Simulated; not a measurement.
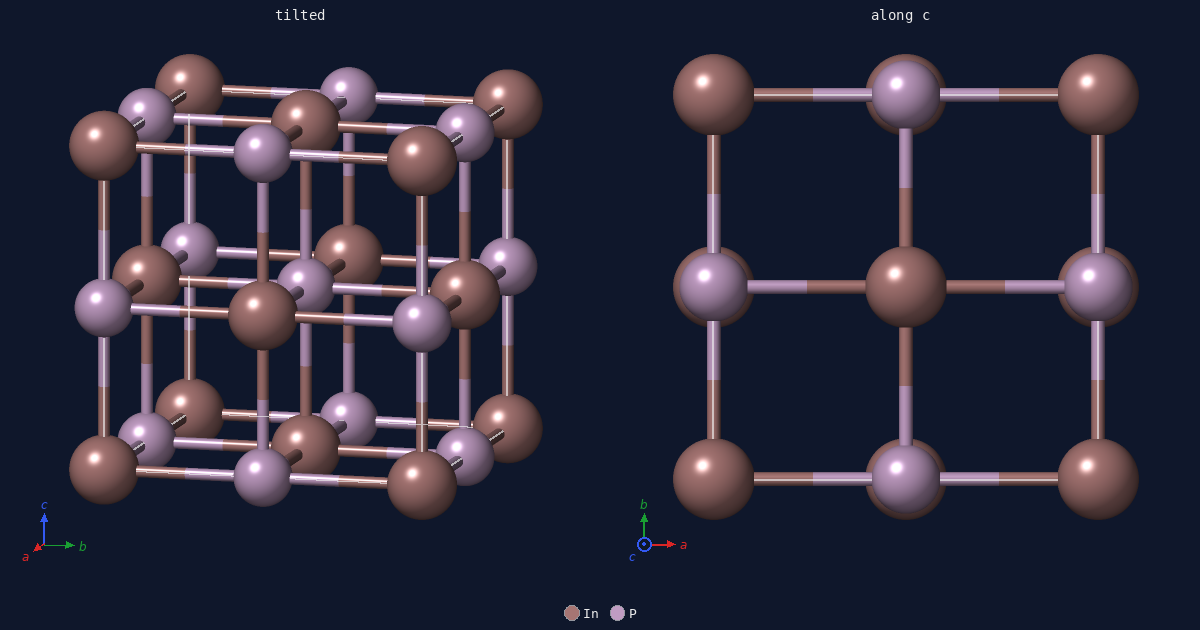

Drawn in the ball-and-stick manner and seen slightly off an axis and along the c axis. The conventional unit cell is drawn as a box. Cell: a = 5.54 Å, b = 5.54 Å, c = 5.54 Å, α = 90.00°, β = 90.00°, γ = 90.00°.

Origin of the cell: a structure type filled with these elements by a generator (whether the compound takes this form wasn't checked). Earlier steps of the study may have refined or changed the cell and positions. It was run through an electronic-structure code as a DFT input.

Characterise what is shown.

The stoichiometry is InP. The structure has Fm-3m (No. 225) symmetry and a face-centred cubic lattice. The prototype is rock salt (NaCl type). The cell comprises 4 formula units: 4 In, 4 P. Each In atom has six P in an octahedral arrangement at about 2.8 Å around it. The P atoms are each bonded to six In in an octahedral arrangement at about 2.8 Å. The bonds build a three-dimensional framework.

Computational set-up: DFT PBE, scalar-relativistic, plane waves, PAW, an energy cutoff of 420 eV, k-points about 0.11 Å⁻¹ apart, Gaussian smearing of 0.1 eV, no spin polarisation.

Predict the gap.

No gap: in this calculation bands cross the Fermi level.

State the Bader charges by element.

In +0.89 e; P -0.89 e.

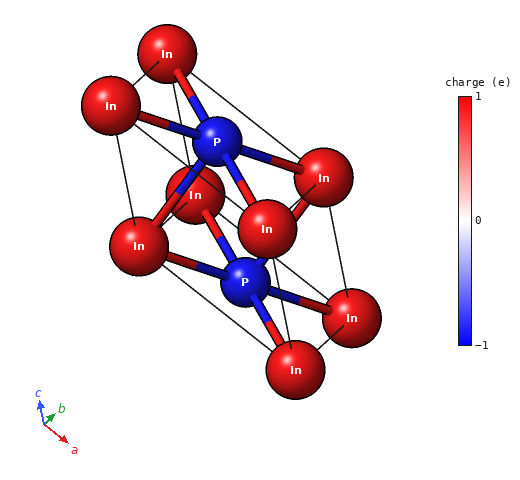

The atoms coloured by those charges. The run's cell of 2 atoms is drawn, so axes and origin can differ from the first picture.

Is this an equilibrium geometry for the method given?

Yes. All forces vanish to within 0.01 eV/Å. The pressure is 0.0 GPa, close to zero.

The PBE single point behind this (2 atoms in its input) took 58 s on one thread of Arm Neoverse V1, with a peak memory of 0.7 GiB. The command was `dft run input.yaml --threads 1 --pin off --max-ram 2560MiB --backend cpu --events-out ev --progress --plain --runs-dir out`. The host was shared, and the program was a development build.
